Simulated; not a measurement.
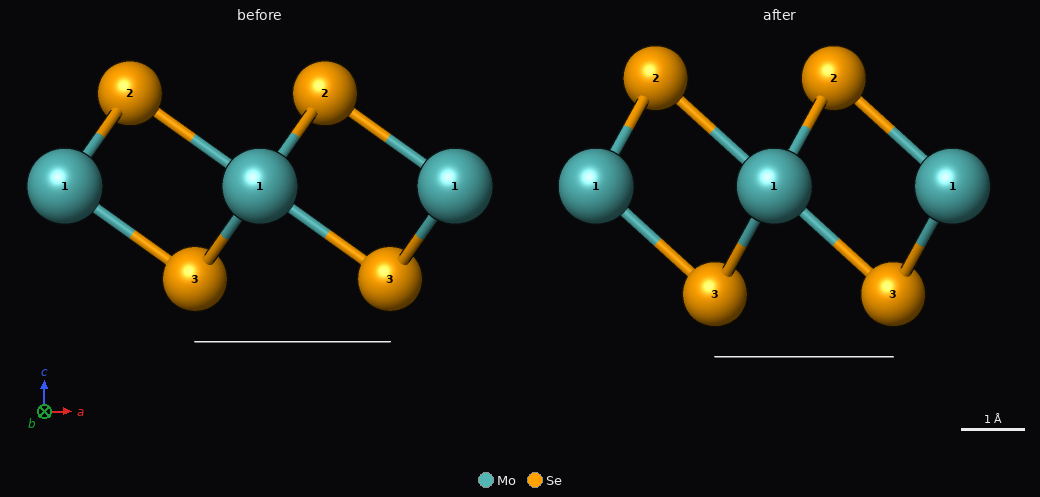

The structure of a slab of composition MoSe2 (coarse preliminary run) before (left) and after (right) a relaxation, at one scale.

A ball-and-stick model of the 1 × 2 repeat of the cell, outlined in the plane, without the vacuum, seen along the b axis.

All numbers below come from DFT PBE, scalar-relativistic, plane waves, PAW.

Input
```yaml
crystal:
  lattice:
    - [3.592962, 0.0, 0.0]
    - [-1.796481, 3.111596, 0.0]
    - [0.0, 0.0, 18.0]
  atoms:
    - { symbol: Mo, position: [0.33333333, 0.66666667, 0.5] }
    - { symbol: Se, position: [0.66666667, 0.33333333, 0.58221843] }
    - { symbol: Se, position: [0.0, 0.0, 0.41778157] }
  periodic: [true, true, false]
basis:
  ecutwfc: 420
kpoints:
  mp_grid: { grid: [6, 6, 1] }
hamiltonian:
  xc: pbe
scf:
  occupations: { method: gaussian, width: 0.1 }
output:
  forces: true
  stress: true
  eigenvalues: true
relax:
  adjacent_minimum: "off"
  f_tol: 0.05
  max_steps: 80
  cell: { stress_2d_tol: 0.02 }
```

Run as
```bash
dft run input.yaml --threads 4 --pin off --max-ram 11264MiB --backend cpu --events-out ev --progress --plain --runs-dir out
```

Question: What changed between the two?

Answer: Over 5 accepted moves (6 points after the start) the energy falls by 0.448 eV per cell of the calculation. Largest force component: 0.98 eV/Å at the start, 0.0036 eV/Å at the end. At 1 point the geometry stayed and the basis and grid were re-selected for the new cell (energy shift of 1.3 meV per cell of the calculation at most each time). The largest moves, 0.24 Å, are those of Se2 and Se3. Se2 goes along the normal (+c). Mo stays in place. In the plane the drawn cell goes a 3.593 → 3.282 Å (−8.7 %), b 7.186 → 6.564 Å (−8.7 %). Some distances before and after: Se2–Se2 3.593 → 3.282 Å, Mo1–Se2 2.548 → 2.561 Å. Among the angles between lasting bonds that change: Mo1–Se2–Mo1 89.7° → 79.7°, Se2–Mo1–Se2 89.7° → 79.7°, Se2–Mo1–Se3 90.3° → 100.3°. The program noted that it reset the height of the cell. The run took 7.8 s on 4 threads of Intel(R) Xeon(R) 6975P-C (Granite Rapids), on a shared host, peak memory 0.68 GiB.
